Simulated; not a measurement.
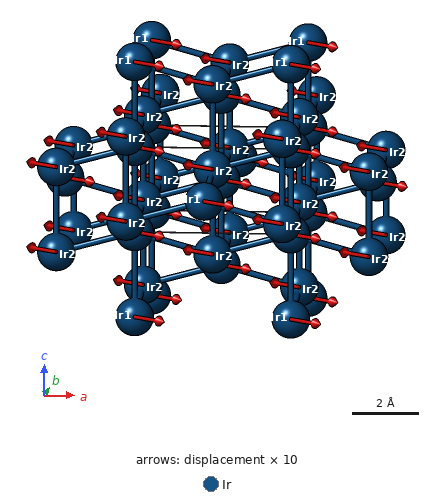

This is a relaxation of crystalline Ir (a generated structure, set up in I4_1/amd). The starting structure is drawn; red arrows show the displacements (the part carried along by the change of the cell is left out), magnified 10 times.

A ball-and-stick model of the conventional cell (2 times the calculation's cell), seen from a free direction. Lengths and directions refer to the drawn axes.

Phase: beta-Sn type.

Theory: DFT, PBE, plane waves (420 eV) with PAW, scalar-relativistic.

Input
```yaml
crystal:
  lattice:
    - [-2.3872555793, 2.3872555793, 1.3034415463]
    - [2.3872555793, -2.3872555793, 1.3034415463]
    - [2.3872555793, 2.3872555793, -1.3034415463]
  atoms:
    - { symbol: Ir, position: [0.0, 0.0, 0.0] }
    - { symbol: Ir, position: [0.75, 0.25, 0.5] }
hamiltonian:
  xc: pbe
  pseudopotentials:
    kind: paw
    paw:
      Ir: "pseudopotentials/Ir.paw"
basis:
  ecutwfc: 420
  fft_grid_basis: typed
kpoints:
  mp_grid: { grid: [14, 14, 9], shift: [0, 0, 0] }
magnetization:
  spin_polarized: false
scf:
  occupations: { method: fermi_dirac, width: 0.1 }
relax:
  max_steps: 60
  f_tol: 0.01
  cell: {}
```

Run as
```bash
dft run input.yaml --threads 1 --pin off --max-ram 3584MiB --backend cpu --events-out ev --progress --plain --runs-dir out
```

### What did the optimiser do to the structure, and how much energy did it gain?

Over 19 accepted moves (22 points after the start) the energy falls by 364 meV per atom. Largest force component: 0.0033 eV/Å at the start, 0.0022 eV/Å at the end. The pressure goes from 29.30 to −0.01 GPa. The line search rejected the trial step at point 11 of the run, counted from 0. The SCF was repeated twice at an unchanged geometry on a basis and grid sized afresh for the cell, which shifted the energy by 30.5 meV per atom at most. The largest moves relative to the cell, 0.15 Å, are those of Ir1 and Ir2. Ir1 goes along [1 −1 0]. Cell: a = b 4.775 → 5.048 Å (+5.7 %), c 2.607 → 2.681 Å (+2.8 %), α 90.0° → 105.4°, β 90.0° → 105.4°, γ 90.0° → 80.9°. Volume +6.4 %. Among the contacts that change: Ir1–Ir2 3.086 → 2.615 Å, Ir1–Ir2 (another image) 2.475 → 2.641 Å, Ir1–Ir2 (another image) 2.475 → 2.615 Å, Ir1–Ir1 2.607 → 2.681 Å. Bond angles that change, for instance: Ir2–Ir1–Ir2 94.0° → 118.2°, Ir1–Ir1–Ir2 74.7° → 59.2°, Ir1–Ir1–Ir2 105.3° → 120.8°. The space group (tolerance 0.01 Å) goes from I4_1/amd (No. 141) to Cmcm (No. 63).

Cost: the PBE relaxation behind this (2 atoms in its input) took 8.8 min (wall time) on one thread of Intel Xeon Platinum 8259CL (Skylake/Cascade Lake). The host was shared with other jobs. The program was a development build.
